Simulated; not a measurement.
A series of calculations on Al32H

## 1. Relaxation

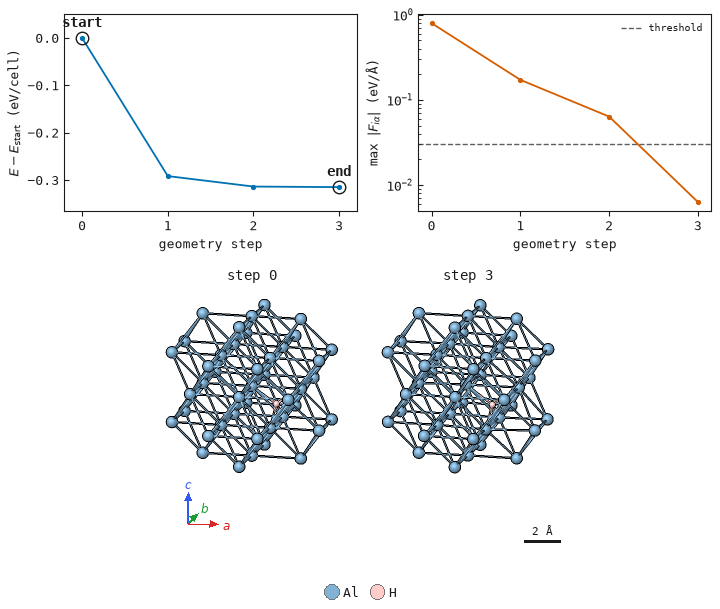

First and last geometry of a relaxation of a defect cell of composition Al₃₂H, with the history of the run. Style: ball-and-stick. Shown: the atoms within 5.0 Å of the atom that moves most (axes of the larger cell on standard axes (2 times the calculation's cell)), slightly off an axis.

It is an interstitial H in fcc Al. The run was meant to prepare an end point of a later path (interstitial hop) calculation, from a guessed geometry; whether the relaxed structure still is that end point isn't judged here.

These are results of an electronic-structure code, DFT PBE-D3(BJ), scalar-relativistic, plane waves, PAW, not measurements. Set-up: plane-wave cutoff 420 eV; k-point mesh 2 × 2 × 2; occupations gaussian; smearing width 0.1 eV; no spin polarisation; atoms relaxed in a fixed cell; force threshold 0.03 eV/Å; at most 60 steps.

Did the run converge, and what did it change?

It converged. The largest moves, 0.13 Å, are those of Al atoms. By element the largest moves are Al 0.13 Å, H 0.05 Å. The cell stays as it was. Some distances before and after: Al–Al 2.864 → 3.077 Å, Al–H 1.725 → 1.884 Å, Al–H 1.779 → 1.885 Å, Al–Al 2.864 → 2.790 Å. Bond angles that change, for instance: Al–H–Al 112.2° → 109.6°, Al–H–Al 106.9° → 109.4°. After 3 geometry steps the energy has fallen by 0.315 eV per cell of the calculation. The largest force component goes from 0.8 to 0.0063 eV/Å.

Limits of the set-up: the k-point mesh may be coarse for a cell with partly filled bands; the periodic images lie only 8.1 Å apart, so the values are limited by the cell's size.

## 2. Relaxation

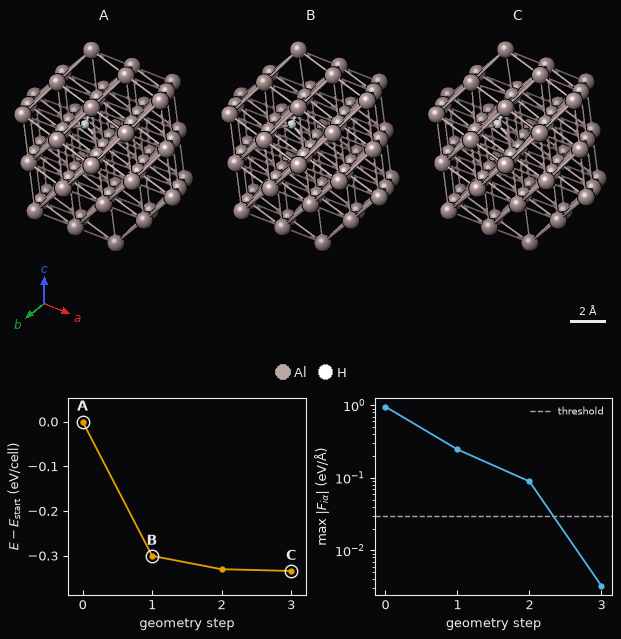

Frames of a relaxation of a defect cell of composition Al₃₂H, marked on the history of the run. The picture is a ball-and-stick view of the atoms within 5.8 Å of the atom that moves most (axes of the conventional cell (2 times the calculation's cell)), seen from a free direction. Lengths and directions refer to the drawn axes.

It is an interstitial H in fcc Al. The run was meant to prepare an end point of a later path (interstitial hop) calculation, from a guessed geometry; whether the relaxed structure still is that end point isn't judged here.

Computed with DFT PBE-D3(BJ), scalar-relativistic, plane waves, PAW.

The input:
```yaml
crystal:
  lattice:
    - [8.1, 0.0, 0.0]
    - [0.0, 8.1, 0.0]
    - [0.0, 0.0, 8.1]
  atoms:
    - { symbol: Al, position: [0.5, 0.0, 0.0] }
    - { symbol: Al, position: [0.75, 0.25, 0.0] }
    - { symbol: Al, position: [0.75, 0.0, 0.25] }
    - { symbol: Al, position: [0.0, 0.0, 0.0] }
    - { symbol: Al, position: [0.25, 0.25, 0.0] }
    - { symbol: Al, position: [0.5, 0.5, 0.0] }
    - { symbol: Al, position: [0.75, 0.75, 0.0] }
    - { symbol: Al, position: [0.25, 0.0, 0.25] }
    - { symbol: Al, position: [0.5, 0.25, 0.25] }
    - { symbol: Al, position: [0.75, 0.5, 0.25] }
    - { symbol: Al, position: [0.5, 0.0, 0.5] }
    - { symbol: Al, position: [0.75, 0.25, 0.5] }
    - { symbol: Al, position: [0.75, 0.0, 0.75] }
    - { symbol: Al, position: [0.0, 0.5, 0.0] }
    - { symbol: Al, position: [0.25, 0.75, 0.0] }
    - { symbol: Al, position: [0.0, 0.25, 0.25] }
    - { symbol: Al, position: [0.25, 0.5, 0.25] }
    - { symbol: Al, position: [0.5, 0.75, 0.25] }
    - { symbol: Al, position: [0.0, 0.0, 0.5] }
    - { symbol: Al, position: [0.25, 0.25, 0.5] }
    - { symbol: Al, position: [0.5, 0.5, 0.5] }
    - { symbol: Al, position: [0.75, 0.75, 0.5] }
    - { symbol: Al, position: [0.25, 0.0, 0.75] }
    - { symbol: Al, position: [0.5, 0.25, 0.75] }
    - { symbol: Al, position: [0.75, 0.5, 0.75] }
    - { symbol: Al, position: [0.0, 0.75, 0.25] }
    - { symbol: Al, position: [0.0, 0.5, 0.5] }
    - { symbol: Al, position: [0.25, 0.75, 0.5] }
    - { symbol: Al, position: [0.0, 0.25, 0.75] }
    - { symbol: Al, position: [0.25, 0.5, 0.75] }
    - { symbol: Al, position: [0.5, 0.75, 0.75] }
    - { symbol: Al, position: [0.0, 0.75, 0.75] }
    - { symbol: H, position: [0.37756171, 0.63377589, 0.61542088] }
basis:
  ecutwfc: 420.0
kpoints:
  mp_grid: { grid: [2, 2, 2] }
hamiltonian:
  xc: pbe
  dispersion: d3bj
scf:
  occupations: { method: gaussian, width: 0.1 }
  lower_state_search: "off"
relax:
  f_tol: 0.03
  max_steps: 60
  adjacent_minimum: "off"
output:
  write_density: true
  write_potential: true
  elf: true
  volumetric_format: npy
```

Command:
```bash
dft run input.yaml --threads 2 --pin off --max-ram 5120MiB --backend cpu --events-out ev --progress --plain --runs-dir out
```

Describe the path.

Al28 moves most: 0.13 Å along [1 0 −1]. Largest moves by element: Al 0.13 Å, H 0.10 Å. The lattice vectors keep their values. Near-neighbour distances that change, for instance: Al21–Al28 2.864 → 3.079 Å, Al28–H33 1.682 → 1.883 Å, Al21–H33 1.741 → 1.884 Å, Al31–H33 1.749 → 1.884 Å. Among the angles between lasting bonds that change: Al30–H33–Al31 105.3° → 109.3°, Al21–H33–Al28 113.6° → 109.6°, Al21–H33–Al30 105.6° → 109.3°. The energy falls by 0.334 eV per cell of the calculation in 3 geometry steps. Largest force component: 0.96 eV/Å at the start, 0.0032 eV/Å at the end. From step 0 to 1: Al30 moves most (0.10 Å), energy −0.300 eV per cell of the calculation. From step 1 to 3: H33 moves most (0.08 Å), energy −33.7 meV per cell of the calculation.

| step | E − E(0), meV/atom | largest force component, eV/Å |
| --- | --- | --- |
| 0 | 0.00 | 0.9590 |
| 1 | -9.10 | 0.2471 |
| 2 | -10.00 | 0.0895 |
| 3 | -10.12 | 0.0032 |

Limits of the set-up: the k-point mesh may be coarse for a cell with partly filled bands; the periodic images lie only 8.1 Å apart, so the values are limited by the cell's size.

## 3. Path

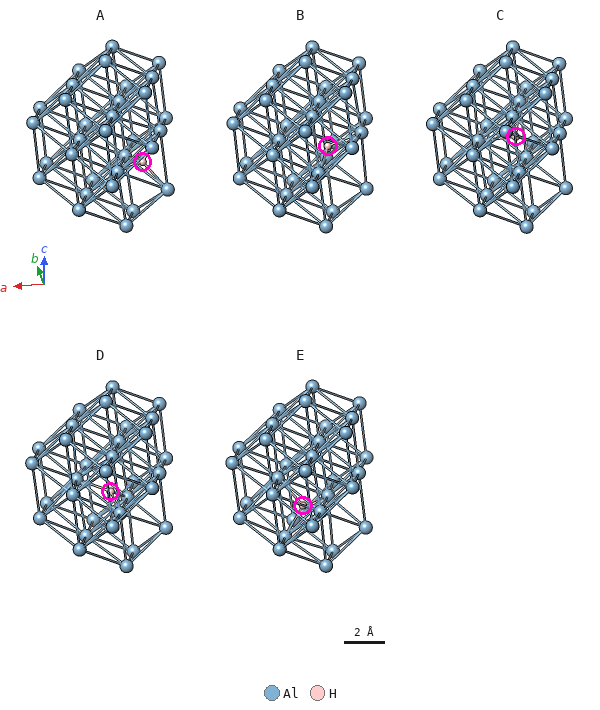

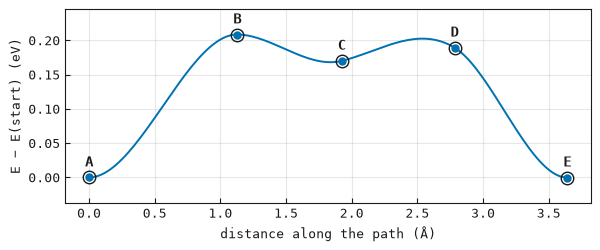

NEB run on Al with an interstitial H (33 atoms in the cell). Images are numbered from 0 (start) to 4 (end). Frames A to E are images 0, 1, 2, 3, 4. A ball-and-stick model of the atoms within 4.6 Å of the middle of the path, seen from a free direction. The moving atom is ringed, with any periodic copies. Bonds to atoms that aren't drawn are left out.

Theory: DFT PBE-D3(BJ), scalar-relativistic, plane waves, PAW. Settings: plane-wave cutoff 420 eV; k-point mesh 2 × 2 × 2; Gaussian smearing 0.1 eV; 3 movable images; climbing image; force threshold 0.03 eV/Å; iteration limit 80; starting path by straight interpolation.

Describe the mechanism and the energy profile.

Answer. The path has more than one stage, and so few images may leave a stage unresolved. The H atom travels furthest, 2.02 Å from end to end, along +a, on a path that bends up to 1.42 Å away from the straight line. At the highest image its nearest neighbour (Al) is 1.86 Å away, against 1.88 Å at the start, and the surrounding atoms stand up to 0.09 Å off the mean of their end positions. The two ends have the same energy, and the highest point, image 1, lies 0.209 eV above the start. The profile has 2 maxima (images 1, 3) with a dip at image 2 (+0.170 eV), so the process runs in steps. The band converged in 22 iterations. The largest component of the band force went from 2.2 to 0.005 eV/Å. The climbing image converged on the top of the path. A check of its curvatures found one unstable direction (−0.6 eV/Å²), as a transition state must have.

Limits of the set-up: the k-point mesh may be coarse for a cell with partly filled bands; the periodic images lie only 8.1 Å apart, so the values are limited by the cell's size.

Wall-clock times with 33 atoms in the input: PBE-D3(BJ) relaxation (2 runs), 23 to 29 s each; PBE-D3(BJ) path search, 14 min. They ran on 2 threads of Intel Xeon Platinum 8488C (Sapphire Rapids). Each time covers all that its run computed. The hosts were shared, and the program was a development build.
